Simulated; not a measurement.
System: Cr, space group P6/mmm (No. 191).

The given structure:
```cif
data_structure
_symmetry_space_group_name_H-M 'P 1'
_symmetry_Int_Tables_number 1
_cell_length_a 4.2904
_cell_length_b 4.2904
_cell_length_c 2.3064
_cell_angle_alpha 90.000
_cell_angle_beta 90.000
_cell_angle_gamma 120.000
_cell_volume 36.77
loop_
_atom_site_label
_atom_site_type_symbol
_atom_site_fract_x
_atom_site_fract_y
_atom_site_fract_z
_atom_site_occupancy
Cr1 Cr 0.00000 0.00000 0.00000 1
Cr2 Cr 0.33333 0.66667 0.50000 1
Cr3 Cr 0.66667 0.33333 0.50000 1
```

How it was computed, with an electronic-structure code: plane-wave DFT, scalar-relativistic PAW made under PBE with cores redone for the functional, no dispersion; the given relaxed cell is scaled uniformly, energy at zero smearing counts from the unscaled cell, pressure at the given Fermi-Dirac smearing is positive in compression. Level: BLYP, no spin polarisation.

wave cutoff 420 eV; smearing width 0.1 eV; k mesh 10×10×15.

V(given) is 12.26 Å³/atom.

What does the calculation give for the energy change per atom and pressure against V/V(given)? The V/V(given) takes the values 0.88, 0.92, 0.96, 1.00, 1.04, 1.08, 1.12.

A third-order Birch–Murnaghan fit gives V0 = 12.24 Å³/atom, B0 = 215 GPa and B′ = 4.2. The energy change per atom is 145 meV at V/V(given) 0.88 and 99 meV at 1.12; the lowest computed point is at V/V(given) 1.00 (0 meV). The pressure falls from 35.99 GPa at V/V(given) 0.88 to −18.96 GPa at 1.12, and changes sign near 1.00.

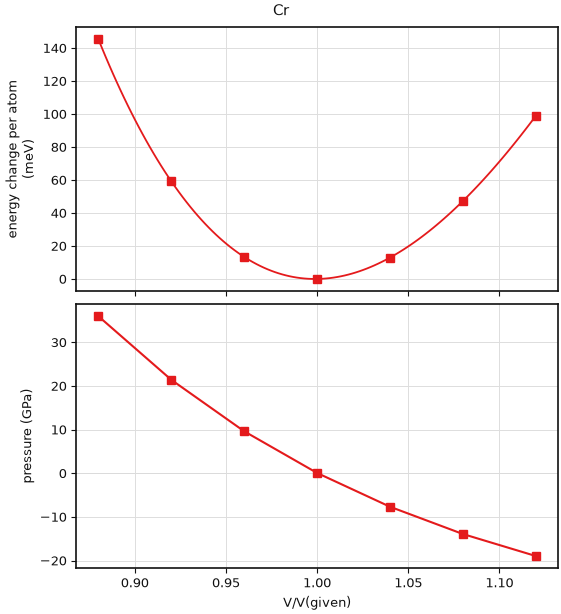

Caveats: held non-magnetic: a magnetic state may lie lower.

Run times: 7 timed runs behind this (BLYP equation of state; inputs of 3 atoms) needed 2.5 to 3.8 s of wall time each (median 2.9 s), on 2 threads of Intel Xeon Platinum 8259CL (Skylake/Cascade Lake). The hosts were shared with other jobs. The program was a development build.
